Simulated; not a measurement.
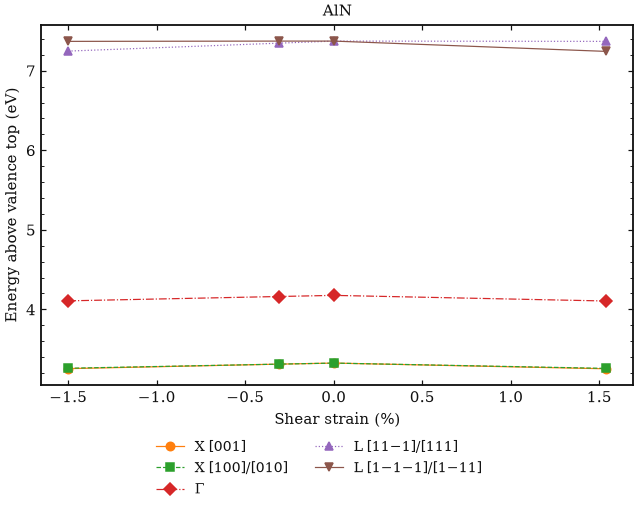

Lowest conduction level at each named k point, counted from the valence-band top at Γ.

System: zincblende AlN, space group F-43m (No. 216), 2 atoms in the primitive cell, relaxed with r2SCAN; unstrained, cubic a = 4.370 Å. The cell is sheared in the xy plane (engineering strain), and the atoms are relaxed again with r2SCAN. Points keep the names of the unstrained cell; those that the strain makes unlike carry their directions on the cubic axes x, y, z. PBE, built-in PAW set, no spin polarisation, no spin-orbit coupling, 10×10×10 k mesh, 420 eV cutoff.

How does the strain split the L points of the conduction band?

Answer. Unstrained, the L points are equivalent. At +1.54 % the lowest conduction level is 7.24 eV at L [1−1−1]/[1−11] and 7.37 eV at L [11−1]/[111] above the valence top, a splitting of 0.13 eV, or 82 meV for each 1 % of strain on average.

The values:
```csv
strain,X [001] (eV),X [100]/[010] (eV),Γ (eV),L [11−1]/[111] (eV),L [1−1−1]/[1−11] (eV)
−1.5 %,3.26,3.26,4.11,7.25,7.37
−0.31 %,3.31,3.31,4.16,7.35,7.37
0 %,3.33,3.33,4.18,7.37,7.37
+1.54 %,3.25,3.26,4.11,7.37,7.24
```

The strain splits the threefold valence top at Γ, and levels count from its highest part. LDA, GGA and most meta-GGA functionals understate gaps. The usual form of AlN is wurtzite.

Cost: 4 timed runs behind this (PBE single point; inputs of 2 atoms) needed 0.89 to 2.1 s of wall time each, on 2 to 4 threads (processor not recorded). Launch command of the longest: `dft run input.yaml --threads 2 --pin off --max-ram 2211MiB --backend cpu --events-out ev --progress --plain --runs-dir out`. The program was a development build.
